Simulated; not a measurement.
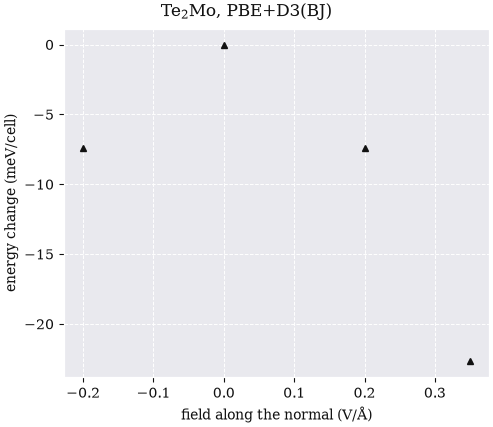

Plotted: energy change against field along the normal for Te₂Mo (a slab or sheet, periodic in two directions).

Starting cell:
```yaml
crystal:
  lattice:
    - [3.44488, 0.00000, 0.00000]
    - [-1.72244, 2.98335, 0.00000]
    - [0.00000, 0.00000, 32.00000]
  atoms:
    - { symbol: Mo, position: [0.00000, 0.00000, 0.50000] }
    - { symbol: Te, position: [0.33333, 0.66667, 0.55867] }
    - { symbol: Te, position: [0.66667, 0.33333, 0.44133] }
```

How it was computed, with an electronic-structure code: a free-standing sheet in an external electric field along +c, atoms held, the sheet is isolated along c, plane waves with PAW datasets, Γ-centred k mesh. Level: PBE with D3(BJ), no spin polarisation.

wave cutoff 420 eV; k mesh 12×12×1; occupations Gaussian; smearing width 0.1 eV; cell kind slab; boundary isolated.

The point at field along the normal 0.10 V/Å is left out of the plot. What does the calculation give there?

| field along the normal (V/Å) | energy change (meV/cell) |
| --- | --- |
| 0.10 | −1.85 |

Note: xc potential rough in thin density.

Run times: 4 timed runs behind this (PBE+D3(BJ) single point; inputs of 3 atoms) took 28 to 33 s of wall time each, on one thread of Intel Xeon at 2.7 GHz. Launch command: `dft run input.yaml --threads 1 --pin off --max-ram 2560MiB --backend cpu --events-out ev --progress --plain --runs-dir out`. The hosts were shared with other jobs. The program was a development build.
